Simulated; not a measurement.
AlGaAs$_{2}$: band-structure calculation (part 2 of 2)

The same run, continued: AlGaAs$_{2}$ (P-4m2, 8 atoms in the cell); DFT, r2SCAN, plane waves, PAW, no spin polarisation; cutoff 500 eV, 6×6×2 k-mesh, fixed occupations. The structure was built on a prototype by a generator; it need not be a known phase. The geometry comes from this level: r2SCAN.

Geometry of the input (Å; fractional positions):
```
4.0148  0.0000  0.0000
0.0000  4.0148  0.0000
0.0000  0.0000  11.3257
Al 0.5000  0.0000  0.8747
As 0.5000  0.5000  0.0000
Al 0.0000  0.5000  0.1253
As 0.0000  0.0000  0.2500
Ga 0.5000  0.0000  0.3753
As 0.5000  0.5000  0.5000
Ga 0.0000  0.5000  0.6247
As 0.0000  0.0000  0.7500
```

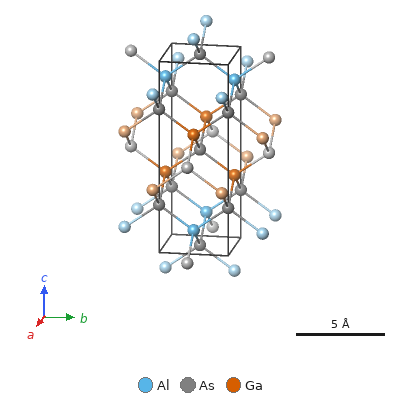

Figure 1. The structure as given in the input (ball-and-stick view of the cell of the calculation, seen slightly off an axis; neighbours outside the cell are drawn fainter).

## The program's output, continued
```
  k-point 0: bands = ["-28.5836", "-28.5822", "-28.5822", "-28.5714", "-28.5702", "-28.4254", "-28.4254", "-28.4235", "-28.4235", "-28.4003", "-28.4003", "-28.3994", "-28.3994", "-28.3917", "-28.3917", "-28.2723", "-28.2723", "-28.2722", "-28.2612", "-28.2582", "-8.1365", "-8.0764", "-8.0334", "-8.0334", "-8.0074", "-8.0074", "-7.9791", "-7.9659", "-7.9543", "-7.9477", "-5.7916", "-4.8769", "-4.8547", "-3.4449", "0.6824", "3.2883", "3.3501", "4.4454", "4.4454", "5.3751", "5.3751", "5.3967", "5.3967", "6.9478", "6.9498", "6.9498", "8.5790", "8.7460", "9.1522", "9.6711", "9.7013", "10.9052"]
  k-point 1: bands = ["-28.5836", "-28.5822", "-28.5822", "-28.5714", "-28.5702", "-28.4254", "-28.4254", "-28.4235", "-28.4235", "-28.4003", "-28.4003", "-28.3994", "-28.3994", "-28.3917", "-28.3917", "-28.2723", "-28.2723", "-28.2722", "-28.2612", "-28.2582", "-8.1363", "-8.0766", "-8.0334", "-8.0334", "-8.0074", "-8.0074", "-7.9792", "-7.9658", "-7.9543", "-7.9477", "-5.6606", "-5.4095", "-4.0670", "-3.8889", "1.2344", "1.8612", "4.6506", "4.6506", "4.7344", "4.7344", "5.0839", "5.6231", "6.2249", "6.2249", "6.4888", "6.4888", "8.7606", "9.0820", "9.5750", "9.6556", "10.1091", "10.6240"]
  k-point 2: bands = ["-28.5833", "-28.5823", "-28.5822", "-28.5712", "-28.5703", "-28.4256", "-28.4254", "-28.4234", "-28.4231", "-28.4005", "-28.4003", "-28.3995", "-28.3995", "-28.3917", "-28.3913", "-28.2724", "-28.2723", "-28.2719", "-28.2611", "-28.2583", "-8.1330", "-8.0739", "-8.0449", "-8.0315", "-8.0133", "-8.0091", "-7.9747", "-7.9641", "-7.9556", "-7.9501", "-5.5822", "-4.7188", "-4.7013", "-3.4394", "0.7652", "2.6065", "2.7007", "3.6570", "4.6304", "5.0926", "5.3000", "5.4581", "5.4934", "5.5153", "6.3614", "6.8573", "9.1063", "9.5965", "10.0549", "10.3343", "10.7117", "11.2903"]
  k-point 19: bands = ["-28.5826", "-28.5826", "-28.5811", "-28.5709", "-28.5704", "-28.4259", "-28.4259", "-28.4215", "-28.4215", "-28.4008", "-28.4008", "-28.4001", "-28.4001", "-28.3902", "-28.3902", "-28.2727", "-28.2727", "-28.2696", "-28.2603", "-28.2589", "-8.1577", "-8.0884", "-8.0735", "-8.0023", "-7.9944", "-7.9944", "-7.9752", "-7.9752", "-7.9531", "-7.9531", "-3.5341", "-3.4331", "-3.4220", "-3.3421", "0.3267", "0.3267", "1.3577", "1.3577", "3.9309", "3.9309", "4.0157", "4.0157", "4.0772", "4.1013", "4.1251", "4.1361", "9.5697", "9.8013", "9.8743", "10.1040", "10.1099", "10.1099"]
```

## File rho_z.tsv
```
# z_ang	rho[e/angstrom^3]
# format = dft-planar-average/11
# lattice	4.014843368	0.000000000	0.000000000
# lattice	0.000000000	4.014843368	0.000000000
# lattice	0.000000000	0.000000000	11.325651076
# sites	8
# site	13	2.007421684	0.000000000	9.907110816
# site	33	2.007421684	2.007421684	0.000000000
# site	13	0.000000000	2.007421684	1.418540261
# site	33	0.000000000	0.000000000	2.831320912
# site	31	2.007421684	0.000000000	4.250400661
# site	33	2.007421684	2.007421684	5.662825538
# site	31	0.000000000	2.007421684	7.075250415
# site	33	0.000000000	0.000000000	8.494330164
0.000000	1.126075e0
0.125841	1.028656e0
0.251681	7.955404e-1
0.377522	5.468911e-1
0.503362	3.650583e-1
0.629203	2.606946e-1
0.755043	2.060192e-1
0.880884	1.738982e-1
1.006725	1.509442e-1
1.132565	1.338136e-1
1.258406	1.227057e-1
1.384246	1.178793e-1
1.510087	1.194463e-1
1.635927	1.273596e-1
1.761768	1.414763e-1
1.887609	1.613885e-1
2.013449	1.879690e-1
2.139290	2.286840e-1
2.265130	3.039176e-1
2.390971	4.444606e-1
2.516811	6.648232e-1
2.642652	9.197999e-1
2.768492	1.098490e0
2.894333	1.098653e0
3.020174	9.206776e-1
3.146014	6.677084e-1
3.271855	4.521939e-1
3.397695	3.218766e-1
3.523536	2.662799e-1
3.649376	2.639397e-1
3.775217	3.206938e-1
3.901058	4.782330e-1
4.026898	7.580593e-1
4.152739	1.049316e0
4.278579	1.132348e0
4.404420	9.315979e-1
4.530260	6.210371e-1
4.656101	3.927891e-1
4.781942	2.869134e-1
4.907782	2.605894e-1
5.033623	2.868255e-1
5.159463	3.758800e-1
5.285304	5.494775e-1
5.411144	7.939028e-1
5.536985	1.024941e0
5.662826	1.121727e0
5.788666	1.024941e0
5.914507	7.939028e-1
6.040347	5.494775e-1
6.166188	3.758800e-1
6.292028	2.868255e-1
6.417869	2.605894e-1
6.543710	2.869134e-1
6.669550	3.927891e-1
6.795391	6.210371e-1
6.921231	9.315979e-1
7.047072	1.132348e0
7.172912	1.049316e0
7.298753	7.580593e-1
7.424593	4.782330e-1
7.550434	3.206938e-1
7.676275	2.639397e-1
7.802115	2.662799e-1
7.927956	3.218766e-1
8.053796	4.521939e-1
8.179637	6.677084e-1
8.305477	9.206776e-1
8.431318	1.098653e0
8.557159	1.098490e0
8.682999	9.197999e-1
8.808840	6.648232e-1
8.934680	4.444606e-1
9.060521	3.039176e-1
9.186361	2.286840e-1
9.312202	1.879690e-1
9.438043	1.613885e-1
9.563883	1.414763e-1
9.689724	1.273596e-1
9.815564	1.194463e-1
9.941405	1.178793e-1
10.067245	1.227057e-1
10.193086	1.338136e-1
10.318927	1.509442e-1
10.444767	1.738982e-1
10.570608	2.060192e-1
10.696448	2.606946e-1
10.822289	3.650583e-1
10.948129	5.468911e-1
11.073970	7.955404e-1
11.199811	1.028656e0
```

## File v_z.tsv
```
# z_ang	v_es[eV]	v_tot[eV]
# format = dft-planar-average/11
# xc	r2scan
# density_cutoff_ev	2000
# datasets	Al=:simpson_from_first_knot:soft:shift=0	As=:simpson_from_first_knot:soft:shift=0	Ga=:simpson_from_first_knot:soft:shift=0
# lattice	4.014843368	0.000000000	0.000000000
# lattice	0.000000000	4.014843368	0.000000000
# lattice	0.000000000	0.000000000	11.325651076
# sites	8
# site	13	2.007421684	0.000000000	9.907110816
# site	33	2.007421684	2.007421684	0.000000000
# site	13	0.000000000	2.007421684	1.418540261
# site	33	0.000000000	0.000000000	2.831320912
# site	31	2.007421684	0.000000000	4.250400661
# site	33	2.007421684	2.007421684	5.662825538
# site	31	0.000000000	2.007421684	7.075250415
# site	33	0.000000000	0.000000000	8.494330164
0.000000	7.057083e0	-3.032456e0
0.125841	6.903261e0	-3.145629e0
0.251681	6.490013e0	-3.507283e0
0.377522	5.933981e0	-3.948853e0
0.503362	5.372094e0	-4.329900e0
0.629203	4.964915e0	-4.517222e0
0.755043	4.865643e0	-4.342663e0
0.880884	5.066910e0	-3.894745e0
1.006725	5.364919e0	-3.466268e0
1.132565	5.574468e0	-3.255573e0
1.258406	5.692933e0	-3.137209e0
1.384246	5.743987e0	-3.075763e0
1.510087	5.723271e0	-3.098672e0
1.635927	5.632610e0	-3.197943e0
1.761768	5.466920e0	-3.351160e0
1.887609	5.191756e0	-3.673597e0
2.013449	4.899217e0	-4.156112e0
2.139290	4.826952e0	-4.493783e0
2.265130	5.097298e0	-4.466434e0
2.390971	5.618010e0	-4.133667e0
2.516811	6.213208e0	-3.682940e0
2.642652	6.736270e0	-3.227451e0
2.768492	7.058482e0	-2.952380e0
2.894333	7.092041e0	-2.928349e0
3.020174	6.835548e0	-3.150064e0
3.146014	6.376227e0	-3.573433e0
3.271855	5.835784e0	-4.031226e0
3.397695	5.319468e0	-4.456145e0
3.523536	4.996728e0	-4.705349e0
3.649376	4.963917e0	-4.627382e0
3.775217	5.079785e0	-4.426114e0
3.901058	5.126250e0	-4.362959e0
4.026898	5.079102e0	-4.395639e0
4.152739	5.034602e0	-4.446906e0
4.278579	5.019948e0	-4.470240e0
4.404420	5.035524e0	-4.437702e0
4.530260	5.075777e0	-4.404714e0
4.656101	5.074067e0	-4.417926e0
4.781942	4.961022e0	-4.567654e0
4.907782	4.880608e0	-4.755551e0
5.033623	5.054364e0	-4.663711e0
5.159463	5.508518e0	-4.274491e0
5.285304	6.072174e0	-3.795332e0
5.411144	6.605313e0	-3.306905e0
5.536985	7.002960e0	-2.938637e0
5.662826	7.150159e0	-2.809900e0
5.788666	7.002960e0	-2.938637e0
5.914507	6.605313e0	-3.306905e0
6.040347	6.072174e0	-3.795332e0
6.166188	5.508518e0	-4.274491e0
6.292028	5.054364e0	-4.663711e0
6.417869	4.880608e0	-4.755551e0
6.543710	4.961022e0	-4.567654e0
6.669550	5.074067e0	-4.417926e0
6.795391	5.075777e0	-4.404714e0
6.921231	5.035524e0	-4.437702e0
7.047072	5.019948e0	-4.470240e0
7.172912	5.034602e0	-4.446906e0
7.298753	5.079102e0	-4.395639e0
7.424593	5.126250e0	-4.362959e0
7.550434	5.079785e0	-4.426114e0
7.676275	4.963917e0	-4.627382e0
7.802115	4.996728e0	-4.705349e0
7.927956	5.319468e0	-4.456145e0
8.053796	5.835784e0	-4.031226e0
8.179637	6.376227e0	-3.573433e0
8.305477	6.835548e0	-3.150064e0
8.431318	7.092041e0	-2.928349e0
8.557159	7.058482e0	-2.952380e0
8.682999	6.736270e0	-3.227451e0
8.808840	6.213208e0	-3.682940e0
8.934680	5.618010e0	-4.133667e0
9.060521	5.097298e0	-4.466434e0
9.186361	4.826952e0	-4.493783e0
9.312202	4.899217e0	-4.156112e0
9.438043	5.191756e0	-3.673597e0
9.563883	5.466920e0	-3.351160e0
9.689724	5.632610e0	-3.197943e0
9.815564	5.723271e0	-3.098672e0
9.941405	5.743987e0	-3.075763e0
10.067245	5.692933e0	-3.137209e0
10.193086	5.574468e0	-3.255573e0
10.318927	5.364919e0	-3.466268e0
10.444767	5.066910e0	-3.894745e0
10.570608	4.865643e0	-4.342663e0
10.696448	4.964915e0	-4.517222e0
10.822289	5.372094e0	-4.329900e0
10.948129	5.933981e0	-3.948853e0
11.073970	6.490013e0	-3.507283e0
11.199811	6.903261e0	-3.145629e0
```

## Key numbers

- outcome: converged
- space group (tolerance 0.01 Å): P-4m2 (115)
- electrons treated: 92
- free energy: −28123.9660 eV
- Fermi energy: 6.950 eV
- gap on the k-point mesh: 1.63 eV
- pressure: 0.00 GPa
- largest force (length of the vector): under 0.001 eV/Å
- hardware: 4 threads of Arm Neoverse V2, 24 GiB of memory available, shared host
- wall time: 12 s (CPU time 46 s)
- peak memory: 0.94 GiB
